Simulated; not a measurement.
# NaF (001) on Nb(100): work function and capacitance

How does NaF (001) on Nb(100) act as a gate dielectric or work-function layer?

Main program and level: unnamed code; plane-wave DFT, PBEsol, built-in PAW (set soft_1); PAW set soft_1, in the first sound run; inputs show where later runs differ.

**1. Set-up**

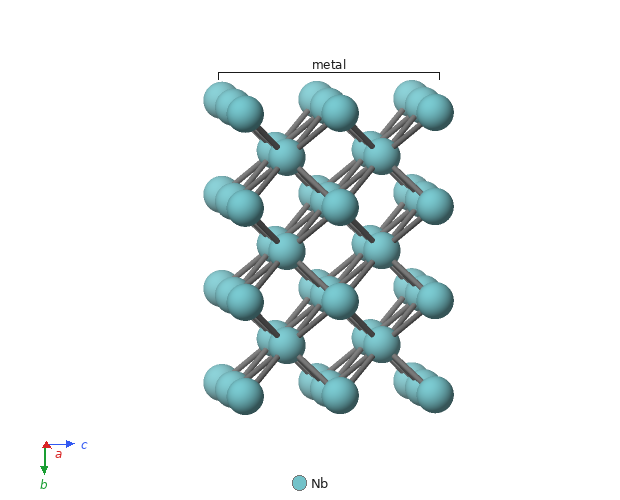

Start, viewed from the side, with the c axis across the page; niobium teal. 2×3×1 cells are drawn. Some periodic images of atoms are drawn too.

The cell holds 5 atoms: 5 Nb. Cell: a = 3.274 Å, b = 3.274 Å, c = 24.642 Å, α = 90.0°, β = 90.0°, γ = 90.0°. Vacuum lies along c.

**2. The bare metal**

The metal alone, strained to the film's lattice, gives the work function from which the change is counted. The dipole correction removes the false field that a one-sided slab makes across the periodic vacuum, so each face gets a flat vacuum level of its own.

input.yaml reads:

```yaml
crystal:
  lattice:
    - [3.2739044, 0.0, 0.0]
    - [0.0, 3.2739044, 0.0]
    - [0.0, 0.0, 24.6420523248]
  atoms:
    - { symbol: Nb, position: [0.0, 0.0, 0.3652293194] }
    - { symbol: Nb, position: [0.5, 0.5, 0.4326146597] }
    - { symbol: Nb, position: [0.0, 0.0, 0.5] }
    - { symbol: Nb, position: [0.5, 0.5, 0.5673853403] }
    - { symbol: Nb, position: [0.0, 0.0, 0.6347706806] }
kpoints:
  mp_grid: { grid: [10, 10, 1] }
hamiltonian:
  xc: pbesol
  pseudopotentials: { kind: paw, paw: { folder: soft_1 }, xc_functional: pbe }
scf:
  occupations: { method: fermi_dirac, width: 0.1 }
  convergence: { dr2_threshold: 1.0e-09 }
efield:
  axis: 3
  dipole_correction: true
  ramp_position: 0.97
  ramp_width: 0.06
relax:
  f_tol: 0.01
  max_steps: 90
  constraints: [{ sites: [0, 1] }]
output:
  write_potential: true
  write_density: true
  volumetric_format: npy
```

Run with:

```console
$ dft run input.yaml --threads 4 --pin off --max-ram 8192MiB --backend cpu --events-out ev --progress --plain --runs-dir out
```

Numbers of over 12 decimals in the logs are rounded to 6 here.

The log of the run:

```text
Engine: dft, aarch64-unknown-linux-gnu
Pseudopotentials: kind: paw
Pseudopotential: Nb, paw, valence charge 13, recommended cutoff 420 eV (normal), soft_1/Nb.paw
Functional definition: PBEsol
  exchange = pbesol_x
  correlation = pbesol_c
Crystal: 5 atoms, lattice volume = 264.125 Å³
Basis set: ecut = 420 eV, 5211 PW (Γ), exchange–correlation on 48×48×360 points (8 copies of the dense FFT grid, shifted against one another)
Bands: 39, of which v1, the nominal top of the filled ones, is band 33 counted from 1 (32 counted from 0)
Symmetry: 8 space group operations
k-points: 21 of 100
Non-local potential: Nb, projectors of the file, l = 0: 3, l = 1: 2, l = 2: 2, l = 3: 1
PAW form: soft (Blöchl's): semilocal exchange-correlation on the pseudo side does not see the compensation charge
PAW frozen core: Nb, regenerated for the run's functional, and the local potential with it (the file was generated under x = pbe(κ = 0.804, μ = 0.219515), c = pbe(β = 0.066725))
PAW one-centre angular grid: Nb, 590 points (default); XC on 64 Gauss nodes
Initial density: superposition of atomic densities (neutral atoms: chi_scale 0, normalization atom)
Initial wavefunctions: pseudopotential atomic-orbital guess
Functional: x = pbesol(κ = 0.804, μ = 0.123457), c = pbesol(β = 0.046)
SCF iter   1: F=—  HF=-22480.933439 eV  |F-HF|=—  |Δ(HF+E_count)|=         —  Δρ=6.32e-2  dr2=8.00e1  ethr=3.10e-3  p=0.000 e·Å  D=4.06e-14 V/Å  ΔV_dip=-0.00 eV  dr2_dipole=8.90e-8  V_vac-E_F(+/−)=6.53/6.53 eV  ⟨swp⟩=8.2  Hψ=3974  notcnv=0
efield: sawtooth ramp at fractional position 0.9700 (set: `efield.ramp_position`, or a place that a band, a saddle search or an elastic batch's reference lends), width 0.0600; the density the first Hamiltonian is built on has a dipole p = 0.000 e·Å; the dipole correction subtracts the counter field D = 4.06e-14 V/Å, which shifts the + side's vacuum level by -0.00 eV against the − side's; the planar-averaged density in the ramp window peaks in size at 5.3e-7 e/Å³
preconditioner: auto → LDOS  [metal: Δε(μ)=0.063 eV  Ē_g=3.921 eV  σ=0.100 eV  W_gap=0.16  n_scr=44 (ndim 8)  ℏωp=11.4 eV  f_vac=0.561  D(μ)=2.78/eV (n_scr^D=10)  β→1.0]
SCF iter   2: F=—  HF=-22505.917067 eV  |F-HF|=—  |Δ(HF+E_count)|=    2.50e1  Δρ=1.46e-1  dr2=1.30e3  ethr=3.10e-3  p=0.000 e·Å  D=2.30e-5 V/Å  ΔV_dip=-0.00 eV  dr2_dipole=5.98e-5  V_vac-E_F(+/−)=-1.65/-1.65 eV  ⟨swp⟩=7.9  Hψ=11430  notcnv=0  recentre
automatic band count: the SCF goes on with 45 bands, as 39 were too few: the levels above may hold too much charge
SCF iter   3: F=—  HF=-22476.787494 eV  |F-HF|=—  |Δ(HF+E_count)|=    2.91e1  Δρ=4.47e-2  dr2=4.82e1  ethr=3.10e-3  p=0.000 e·Å  D=4.05e-6 V/Å  ΔV_dip=-0.00 eV  dr2_dipole=1.98e-7  V_vac-E_F(+/−)=5.59/5.59 eV  ⟨swp⟩=11.0  Hψ=5750  notcnv=0  defer=3
SCF iter   4: F=—  HF=-22474.368752 eV  |F-HF|=—  |Δ(HF+E_count)|=    2.42e0  Δρ=8.97e-3  dr2=2.00e0  ethr=3.10e-3  p=-0.000 e·Å  D=-1.38e-4 V/Å  ΔV_dip=0.00 eV  dr2_dipole=3.14e-6  V_vac-E_F(+/−)=11.25/11.30 eV  ⟨swp⟩=5.9  Hψ=2580  notcnv=0  defer=14
SCF iter   5: F=—  HF=-22473.810497 eV  |F-HF|=—  |Δ(HF+E_count)|=   5.58e-1  Δρ=4.29e-3  dr2=3.68e-1  ethr=3.08e-3  p=-0.000 e·Å  D=-7.42e-5 V/Å  ΔV_dip=0.00 eV  dr2_dipole=1.23e-8  V_vac-E_F(+/−)=7.99/8.02 eV  ⟨swp⟩=3.1  Hψ=1491  notcnv=0  defer=13
SCF iter   6: F=—  HF=-22473.638230 eV  |F-HF|=—  |Δ(HF+E_count)|=   1.72e-1  Δρ=2.73e-3  dr2=8.97e-2  ethr=5.66e-4  p=-0.000 e·Å  D=-8.60e-6 V/Å  ΔV_dip=0.00 eV  dr2_dipole=1.28e-7  V_vac-E_F(+/−)=4.61/4.62 eV  ⟨swp⟩=4.3  Hψ=1782  notcnv=0  defer=16
SCF iter   7: F=—  HF=-22473.634496 eV  |F-HF|=—  |Δ(HF+E_count)|=   3.73e-3  Δρ=1.09e-3  dr2=3.93e-2  ethr=1.38e-4  p=0.000 e·Å  D=6.09e-6 V/Å  ΔV_dip=-0.00 eV  dr2_dipole=1.11e-7  V_vac-E_F(+/−)=3.83/3.83 eV  ⟨swp⟩=3.0  Hψ=1304  notcnv=0  defer=15
SCF iter   8: F=—  HF=-22473.632911 eV  |F-HF|=—  |Δ(HF+E_count)|=   1.58e-3  Δρ=6.07e-4  dr2=1.01e-2  ethr=6.04e-5  p=-0.000 e·Å  D=-1.29e-6 V/Å  ΔV_dip=0.00 eV  dr2_dipole=3.41e-9  V_vac-E_F(+/−)=3.72/3.72 eV  ⟨swp⟩=2.0  Hψ=1134  notcnv=0  defer=14
SCF iter   9: F=—  HF=-22473.632256 eV  |F-HF|=—  |Δ(HF+E_count)|=   6.55e-4  Δρ=2.12e-4  dr2=9.20e-4  ethr=1.56e-5  p=-0.000 e·Å  D=-6.00e-7 V/Å  ΔV_dip=0.00 eV  dr2_dipole=9.82e-10  V_vac-E_F(+/−)=3.71/3.71 eV  ⟨swp⟩=1.7  Hψ=1082  notcnv=0  defer=13
SCF iter  10: F=—  HF=-22473.632223 eV  |F-HF|=—  |Δ(HF+E_count)|=   3.35e-5  Δρ=6.79e-5  dr2=2.88e-5  ethr=1.42e-6  p=-0.000 e·Å  D=-2.21e-8 V/Å  ΔV_dip=0.00 eV  dr2_dipole=1.06e-10  V_vac-E_F(+/−)=3.83/3.83 eV  ⟨swp⟩=2.1  Hψ=1197  notcnv=0  defer=13
SCF iter  11: F=—  HF=-22473.632235 eV  |F-HF|=—  |Δ(HF+E_count)|=   1.26e-5  Δρ=1.78e-5  dr2=1.77e-6  ethr=4.43e-8  p=-0.000 e·Å  D=-1.31e-7 V/Å  ΔV_dip=0.00 eV  dr2_dipole=2.33e-12  V_vac-E_F(+/−)=3.84/3.84 eV  ⟨swp⟩=2.5  Hψ=1290  notcnv=0  defer=13
SCF iter  12: F=—  HF=-22473.632314 eV  |F-HF|=—  |Δ(HF+E_count)|=   7.82e-5  Δρ=3.74e-6  dr2=6.27e-8  ethr=2.72e-9  p=-0.000 e·Å  D=-9.36e-8 V/Å  ΔV_dip=0.00 eV  dr2_dipole=2.21e-12  V_vac-E_F(+/−)=3.84/3.84 eV  ⟨swp⟩=2.3  Hψ=1424  notcnv=0  defer=13
SCF iter  13: F=—  HF=-22473.632314 eV  |F-HF|=—  |Δ(HF+E_count)|=   9.43e-8  Δρ=1.19e-6  dr2=4.97e-9  ethr=9.65e-11  p=-0.000 e·Å  D=-4.19e-8 V/Å  ΔV_dip=0.00 eV  dr2_dipole=3.31e-14  V_vac-E_F(+/−)=3.84/3.84 eV  ⟨swp⟩=2.9  Hψ=1710  notcnv=0  defer=13
SCF iter  14: F=-22473.632314 eV  HF=-22473.632314 eV  |F-HF|=1.11e-9  |Δ(HF+E_count)|=   8.56e-9  Δρ=3.59e-7  dr2=6.19e-10  ethr=1.54e-12  p=-0.000 e·Å  D=-1.18e-8 V/Å  ΔV_dip=0.00 eV  dr2_dipole=3.33e-15  V_vac-E_F(+/−)=3.84/3.84 eV  ⟨swp⟩=9.9  Hψ=5801  notcnv=0
SCF 1 converged in 14 iterations: F = -22473.632314 eV  dr2 = 6.19e-10
  greatest PAW one-centre occupation: 0.998 electrons in one spin orbital (limit 2), on the Nb atom at site 1 (counted from 0), in its partial waves of l = 0
relax step   1: F+E_penalty+E_count = -22473.63231371 eV  Δ(F+E_penalty+E_count) = +0.000e0 eV  max|allowed force component| = 1.374e0 eV/Å  Δτ_max = 0.0000 Å  (14 SCF iters, accepted)
Bands: 45, of which v1, the nominal top of the filled ones, is band 33 counted from 1 (32 counted from 0)
Initial density: handed on by an earlier stage of this run
Initial wavefunctions: those handed on with the density
iter 1 solved again at ethr=3.02e-3 eV; its pass at ethr=3.10e-3 eV (dr2=1.96e0 eV) is discarded
SCF iter   1: F=—  HF=-22473.917972 eV  |F-HF|=—  |Δ(HF+E_count)|=         —  Δρ=1.30e-2  dr2=2.30e0  ethr=3.02e-3  p=0.000 e·Å  D=1.01e-7 V/Å  ΔV_dip=-0.00 eV  dr2_dipole=4.09e-1  V_vac-E_F(+/−)=3.90/3.90 eV  ⟨swp⟩=1.3  Hψ=4313  notcnv=0  defer=4
[...]
SCF iter   7: F=—  HF=-22473.798788 eV  |F-HF|=—  |Δ(HF+E_count)|=   9.57e-6  Δρ=1.19e-5  dr2=2.36e-6  ethr=7.24e-8  p=0.008 e·Å  D=5.56e-3 V/Å  ΔV_dip=-0.14 eV  dr2_dipole=9.63e-9  V_vac-E_F(+/−)=3.70/3.84 eV  ⟨swp⟩=2.0  Hψ=1118  notcnv=0  defer=10
SCF iter   8: F=—  HF=-22473.798866 eV  |F-HF|=—  |Δ(HF+E_count)|=   7.83e-5  Δρ=4.87e-6  dr2=1.79e-7  ethr=3.63e-9  p=0.008 e·Å  D=5.40e-3 V/Å  ΔV_dip=-0.13 eV  dr2_dipole=1.72e-9  V_vac-E_F(+/−)=3.70/3.84 eV  ⟨swp⟩=2.0  Hψ=1414  notcnv=0  defer=9
SCF iter   9: F=—  HF=-22473.798866 eV  |F-HF|=—  |Δ(HF+E_count)|=   5.79e-8  Δρ=1.93e-6  dr2=4.29e-8  ethr=2.76e-10  p=0.008 e·Å  D=5.37e-3 V/Å  ΔV_dip=-0.13 eV  dr2_dipole=8.52e-9  V_vac-E_F(+/−)=3.70/3.84 eV  ⟨swp⟩=2.5  Hψ=1579  notcnv=0  defer=9
SCF iter  10: F=—  HF=-22473.798866 eV  |F-HF|=—  |Δ(HF+E_count)|=   1.13e-8  Δρ=4.50e-7  dr2=1.78e-9  ethr=6.60e-11  p=0.008 e·Å  D=5.36e-3 V/Å  ΔV_dip=-0.13 eV  dr2_dipole=3.20e-11  V_vac-E_F(+/−)=3.70/3.84 eV  ⟨swp⟩=2.3  Hψ=1226  notcnv=0  defer=9
SCF iter  11: F=-22473.798866 eV  HF=-22473.798866 eV  |F-HF|=1.96e-10  |Δ(HF+E_count)|=   1.72e-9  Δρ=1.28e-7  dr2=1.09e-10  ethr=1.54e-12  p=0.008 e·Å  D=5.36e-3 V/Å  ΔV_dip=-0.13 eV  dr2_dipole=4.76e-13  V_vac-E_F(+/−)=3.70/3.84 eV  ⟨swp⟩=8.5  Hψ=5245  notcnv=0
SCF 3 converged in 11 iterations: F = -22473.798866 eV  dr2 = 1.09e-10
relax step   3: F+E_penalty+E_count = -22473.79886629 eV  Δ(F+E_penalty+E_count) = -1.583e-2 eV  max|allowed force component| = 4.042e-1 eV/Å  Δτ_max = 0.1937 Å  (11 SCF iters, accepted)
[...]
relax step   4: F+E_penalty+E_count = -22473.81704438 eV  Δ(F+E_penalty+E_count) = -1.818e-2 eV  max|allowed force component| = 5.262e-2 eV/Å  Δτ_max = 0.0886 Å  (10 SCF iters, accepted)
SCF iter   1: F=—  HF=-22473.817260 eV  |F-HF|=—  |Δ(HF+E_count)|=         —  Δρ=4.14e-4  dr2=1.25e-3  ethr=8.64e-5  p=0.008 e·Å  D=5.64e-3 V/Å  ΔV_dip=-0.14 eV  dr2_dipole=6.47e-6  V_vac-E_F(+/−)=3.70/3.84 eV  ⟨swp⟩=1.9  Hψ=1336  notcnv=0  defer=9
efield: sawtooth ramp at fractional position 0.9700 (set: `efield.ramp_position`, or a place that a band, a saddle search or an elastic batch's reference lends), width 0.0600; the density the first Hamiltonian is built on has a dipole p = 0.008 e·Å; the dipole correction subtracts the counter field D = 5.64e-3 V/Å, which shifts the + side's vacuum level by -0.14 eV against the − side's; the planar-averaged density in the ramp window peaks in size at 3.8e-7 e/Å³
preconditioner: auto → LDOS  [metal: Δε(μ)=0.037 eV  Ē_g=3.971 eV  σ=0.100 eV  W_gap=0.09  n_scr=44 (ndim 8)  ℏωp=11.4 eV  f_vac=0.578  D(μ)=6.11/eV (n_scr^D=36)  β→1.0]
SCF iter   2: F=—  HF=-22473.817169 eV  |F-HF|=—  |Δ(HF+E_count)|=   9.14e-5  Δρ=1.68e-4  dr2=2.10e-4  ethr=1.92e-6  p=0.009 e·Å  D=5.87e-3 V/Å  ΔV_dip=-0.14 eV  dr2_dipole=1.39e-5  V_vac-E_F(+/−)=3.69/3.84 eV  ⟨swp⟩=2.0  Hψ=1231  notcnv=0  defer=9
SCF iter   3: F=—  HF=-22473.817153 eV  |F-HF|=—  |Δ(HF+E_count)|=   1.54e-5  Δρ=4.44e-5  dr2=1.96e-5  ethr=3.23e-7  p=0.008 e·Å  D=5.72e-3 V/Å  ΔV_dip=-0.14 eV  dr2_dipole=5.60e-7  V_vac-E_F(+/−)=3.69/3.84 eV  ⟨swp⟩=2.0  Hψ=1189  notcnv=0  defer=9
SCF iter   4: F=—  HF=-22473.817144 eV  |F-HF|=—  |Δ(HF+E_count)|=   9.20e-6  Δρ=1.12e-5  dr2=1.01e-6  ethr=3.02e-8  p=0.008 e·Å  D=5.75e-3 V/Å  ΔV_dip=-0.14 eV  dr2_dipole=3.27e-7  V_vac-E_F(+/−)=3.69/3.84 eV  ⟨swp⟩=2.5  Hψ=1230  notcnv=0  defer=9
SCF iter   5: F=—  HF=-22473.817222 eV  |F-HF|=—  |Δ(HF+E_count)|=   7.79e-5  Δρ=2.70e-6  dr2=5.98e-8  ethr=1.56e-9  p=0.008 e·Å  D=5.74e-3 V/Å  ΔV_dip=-0.14 eV  dr2_dipole=2.02e-8  V_vac-E_F(+/−)=3.69/3.84 eV  ⟨swp⟩=2.3  Hψ=1430  notcnv=0  defer=9
SCF iter   6: F=—  HF=-22473.817222 eV  |F-HF|=—  |Δ(HF+E_count)|=   2.37e-8  Δρ=8.04e-7  dr2=8.10e-9  ethr=9.20e-11  p=0.008 e·Å  D=5.74e-3 V/Å  ΔV_dip=-0.14 eV  dr2_dipole=2.80e-9  V_vac-E_F(+/−)=3.69/3.84 eV  ⟨swp⟩=2.1  Hψ=1360  notcnv=0  defer=9
SCF iter   7: F=-22473.817222 eV  HF=-22473.817222 eV  |F-HF|=5.68e-10  |Δ(HF+E_count)|=   4.55e-9  Δρ=3.11e-7  dr2=9.24e-10  ethr=1.54e-12  p=0.008 e·Å  D=5.74e-3 V/Å  ΔV_dip=-0.14 eV  dr2_dipole=1.48e-10  V_vac-E_F(+/−)=3.69/3.84 eV  ⟨swp⟩=7.9  Hψ=5690  notcnv=0
SCF 5 converged in 7 iterations: F = -22473.817222 eV  dr2 = 9.24e-10
relax step   5: F+E_penalty+E_count = -22473.81722219 eV  Δ(F+E_penalty+E_count) = -1.778e-4 eV  max|allowed force component| = 4.898e-3 eV/Å  Δτ_max = 0.0073 Å  (7 SCF iters, accepted)
NSCF: frozen V_eff on 21 k-points
the band table was solved once a step of the walk had ended and its energy, with any forces and stress, was formed, with the checks that follow a solve (4598 applications of the Hamiltonian). They found nothing against the state; the energy, forces and stress were not computed again (output.eigenvalues in the input reference)
WARN: The output density's exchange-correlation potential varies sharply where the density is thin. Do not read a vacuum level from v_tot or v_xc, or from such a field of the output density. On a cell that repeats whose density bears no net charge and no dipole along the vacuum's axis use v_es (v_loc + v_h of the components); under efield.dipole_correction with no amplitude use v_es + v_field, which holds any externa [...]
SCF converged after 7 iterations
Free energy (F): -22473.817222 eV
Harris-Foulkes:  -22473.817222 eV  (|F-HF|=5.68e-10)
Internal energy: -22473.611895 eV  (E = F + TS)
E sigma→0 (E₀):  -22473.714558 eV
Entropy (-TS):   -0.205328 eV (-41.066 meV/atom)
Fermi energy:    3.732661 eV
Dipole field:    D = 0.005723 V/Å  (p = 0.008353 e·Å, saw-weighted, corrected)
Work function:   Φ+ = 3.6941 eV   Φ− = 3.8351 eV
Levels:          The Fermi level and band energies are counted from a zero that moves with the ramp; work functions are not
--- Per-component energies (eV) ---
  E_band       = -1262.730599
  E_kinetic    = 1861.806146
  E_local      = -70188.556535  (includes V_loc(G=0)·N_el)
  E_nonlocal   = 486.584391
  E_hartree    = 34084.225543
  E_xc         = -819.201020
  E_vxc        = -995.184718  (∫ρ·V_xc dr)
  E_paw        = -15133.092956  (= ΣΔE_a)
  E_vpaw       = -595.860436  (= ΣTr[D̂ρ^β])
  E_aug_tail   = 0.000202  (compensation charges beyond the density's cutoff)
  E_efield     = 0.000024  (sawtooth field / dipole correction)
  E_vefield    = 0.024740  (∫n·V_field dr)
  E_ewald      = 27233.678762
  E_core_change = 0.943548  (= ΣΔE_core)
  E_smearing   = -0.205328  (= −TS)
  E_closure    = -0.000000  (closes the sum)
  Σ components = -22473.817222   (vs F -22473.817222, Δ=0.00e0)
--- Forces (eV/Å), atoms counted from 1 ---
  atom   1  Nb     0.00000000     0.00000000     1.47346113
  atom   2  Nb     0.00000000     0.00000000    -1.47467802
  atom   3  Nb     0.00000000     0.00000000    -0.00331964
  atom   4  Nb     0.00000000     0.00000000     0.00489849
  atom   5  Nb    -0.00000000     0.00000000    -0.00034977
  max |Σ_I F_I| component: 1.22e-5 eV/Å
--- Band table (eV; the first three rows and the last of 21) ---
  k-point 0: bands = [... 29 lower, 3.9096, 3.9096, 3.9239, 3.9275, 4.1229, 4.1229, 4.5106, 4.6336, ... 8 higher]
  k-point 1: bands = [... 29 lower, 3.5179, 3.6873, 3.7810, 3.9330, 4.1102, 4.2665, 4.3232, 4.5750, ... 8 higher]
  k-point 2: bands = [... 29 lower, 3.1178, 3.1463, 3.5805, 3.8124, 3.9878, 4.0538, 4.6984, 5.0440, ... 8 higher]
  k-point 20: bands = [... 29 lower, 2.7205, 2.7205, 3.9361, 3.9361, 6.0181, 6.0181, 6.0182, 6.0764, ... 8 higher]
--- Relaxed structure (5 steps of the walk, 5 accepted, 0 SCFs on fresh bases) ---
  F+E_penalty+E_count = -22473.81722219 eV   max|allowed force component| = 4.898e-3 eV/Å
  atoms:
    - { symbol: Nb, position: [0.0, 0.0, 0.365229] }
    - { symbol: Nb, position: [0.5, 0.5, 0.432615] }
    - { symbol: Nb, position: [0, 0.0, 0.498429] }
    - { symbol: Nb, position: [0.5, 0.5, 0.566286] }
    - { symbol: Nb, position: [0, 0.0, 0.623971] }
```

Run time: 37 s. Hardware: 4 threads of Arm Neoverse V1, shared host; peak memory 0.72 GiB; 2.4 min of CPU time.

Step by step:

```csv
step,energy less that of the first step (eV),largest force component (eV/Å)
1,0.0000,1.3742
2,-0.1507,0.7316
3,-0.1666,0.4042
4,-0.1847,0.0526
5,-0.1849,0.0049
```

Forces are held to the 8 operations that the run works with; a distortion that breaks them can't arise in this run.

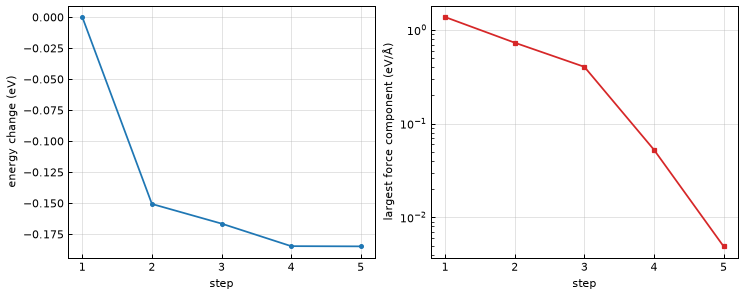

Energy and largest force along the relaxation.

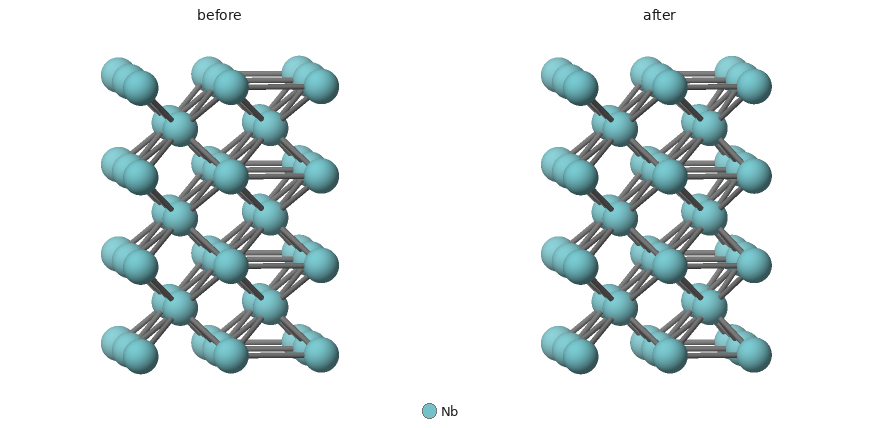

The structure before and after the relaxation, drawn at the same scale.

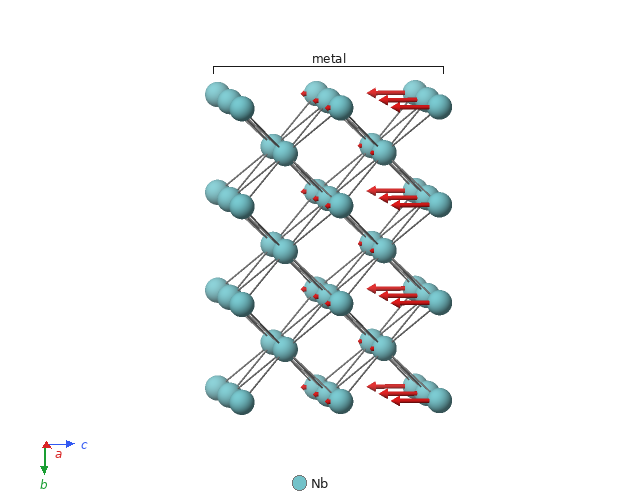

Displacements in the relaxation, exaggerated; the longest in the cell stands for 0.27 Å. 2×3×1 cells are drawn. Some periodic images of atoms are drawn too.

The atoms that moved most (Å):

```csv
atom,dx,dy,dz,length
Nb5,0.000,0.000,-0.266,0.266
Nb3,0.000,0.000,-0.039,0.039
Nb4,0.000,0.000,-0.027,0.027
```

Numbers from this step:

| Item | Value |
| --- | --- |
| energy at zero smearing | -22473.7146 eV |
| work function, upper face | 3.694 eV |
| work function, lower face | 3.835 eV |
| dipole along the normal | 0.008353 e·Å |
| step between the vacuum levels | -0.1410 eV |

Running mean over 1.661 and then 2.315 Å of the planar mean; the ramp of the sawtooth is left out. Electron's electrostatic potential energy less the Fermi level against z:

```csv
z (Å),electron's electrostatic potential energy less the Fermi level (eV)
4,3.83
5,3.81
6,3.59
7,1.91
8,-3.17
9,-8.46
10,-10.5
11,-10.7
12,-10.7
13,-10.8
14,-11.6
15,-10.9
16,-5.81
17,0.279
18,3.19
19,3.64
20,3.69
21,3.69
```

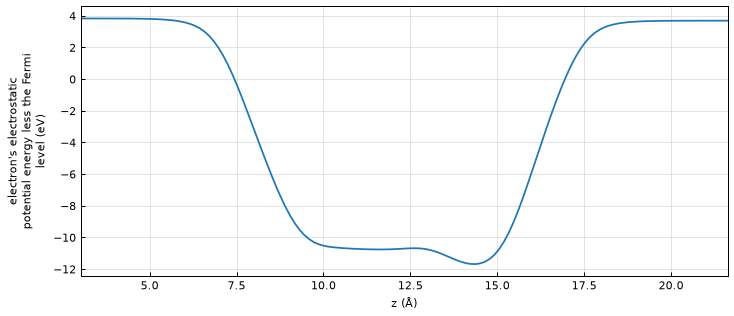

Electron's electrostatic potential energy less the Fermi level against z.

The relaxation took 5 steps and lowered the energy by 0.18 eV; the largest force on the free atoms ends at 0.0049 eV/Å.

The work function of the upper face is 3.69 eV.

(Part 1 of 5 ends here.)

[Logs are printed without paths, hosts, clocks, repeated set-up lines and the standing remarks that a program may print on its own settings, such as how far it seeks lower states.]

[Hosts, paths, dates, database ids (printed as entryN), source tags and the programs' standing remarks are cut or masked in the printed files.]

[Maps of the electrostatic potential energy from the program leave out the sawtooth potential of an applied field or a dipole correction, so their vacuum need not be flat; planar profiles and work functions include it.]
